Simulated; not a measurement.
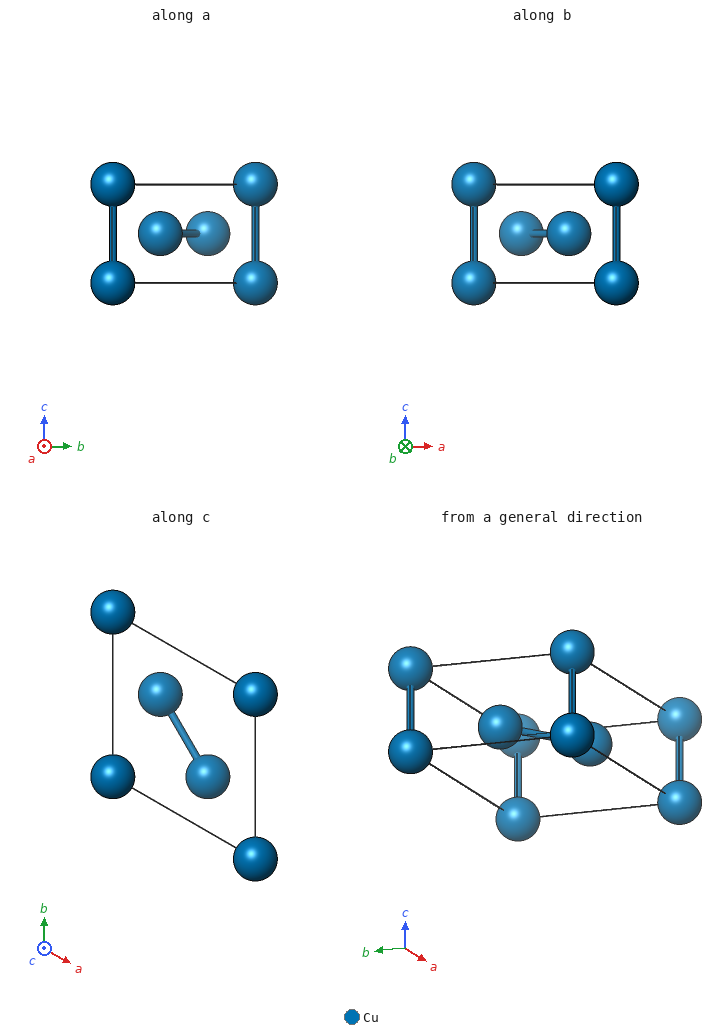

Structure drawing (ball-and-stick), viewed along the a axis, along the b axis, along the c axis and from a general direction. The conventional unit cell is drawn as a box.

Q: How many atoms does the box hold, once sharing is allowed for?

A: 3 (copper), counting shared atoms by their share.

Q: Lattice type?

A: Primitive hexagonal.

Q: Which space group does it belong to?

A: P6/mmm (No. 191), with Cu on 1a and Cu on 2d.

Q: What is the name of this structure type?

A: Ω phase (AlB₂-like).

The structure comes from a textbook structure type filled with this element (whether it is the usual form wasn't checked). The final geometry of a relaxation with DFT PBE, scalar-relativistic, plane waves, PAW is shown.

The PBE cell relaxation behind this (3 atoms in its input) took 63 s on one thread (processor not recorded). The program was a development build.
